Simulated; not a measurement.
System: AlNi, space group Pm-3m (No. 221) (one of a set of cubic test structures, which need not be the stable phase).

Method: equation of state of a cubic crystal from periodic Kohn-Sham density functional theory without spin, third-order Birch-Murnaghan fit to the free energies; pressure corrected for the finite basis (development build). Level: HSE06.

structure type CsCl; atoms in cell 2; space group number 221; lattice centring simple cubic; k mesh 4×4×4; occupation method Fermi–Dirac; occupation width 0.1 eV; wave cutoff 420 eV; datasets soft-1 PAW; density tolerance 1e-10 eV; bands 15; density cutoff ratio 4; search for lower states default; exchange singularity Wigner-Seitz.

Describe the result: the energy above the lowest point and pressure against volume. The volume takes the values 11.10, 11.47, 11.83, 12.19, 12.55 Å³/atom.

A third-order Birch–Murnaghan fit gives V0 = 11.68 Å³/atom, B0 = 175 GPa and B′ = 4.2. The energy above the lowest point is 16.2 meV/atom at volume 11.10 Å³/atom and 30.1 meV/atom at 12.55 Å³/atom; the lowest computed point is at volume 11.83 Å³/atom (0.0 meV/atom), and no other minimum shows among the points. The pressure falls from 9.9 GPa at volume 11.10 Å³/atom to −10.8 GPa at 12.55 Å³/atom, and changes sign near 11.69 Å³/atom.

```csv
volume (Å³/atom),energy above the lowest point (meV/atom),pressure (GPa)
11.10,16.2,9.9
11.47,1.3,3.4
11.83,0.0,-2.1
12.19,10.1,-6.8
12.55,30.1,-10.8
```

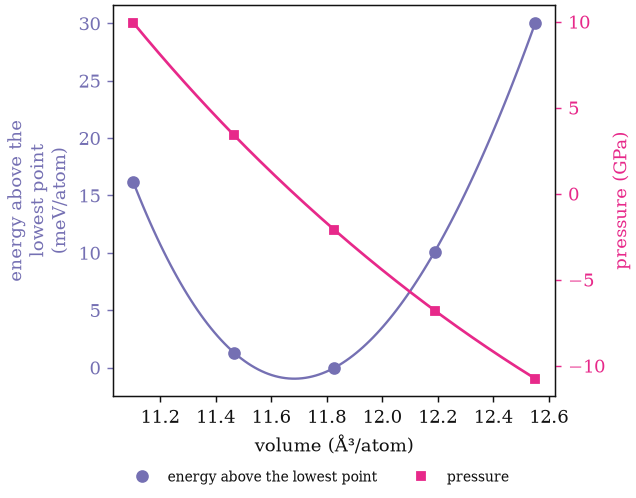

Note: coarse k-mesh, values are not converged in k; run without spin, though Ni often carries a moment.
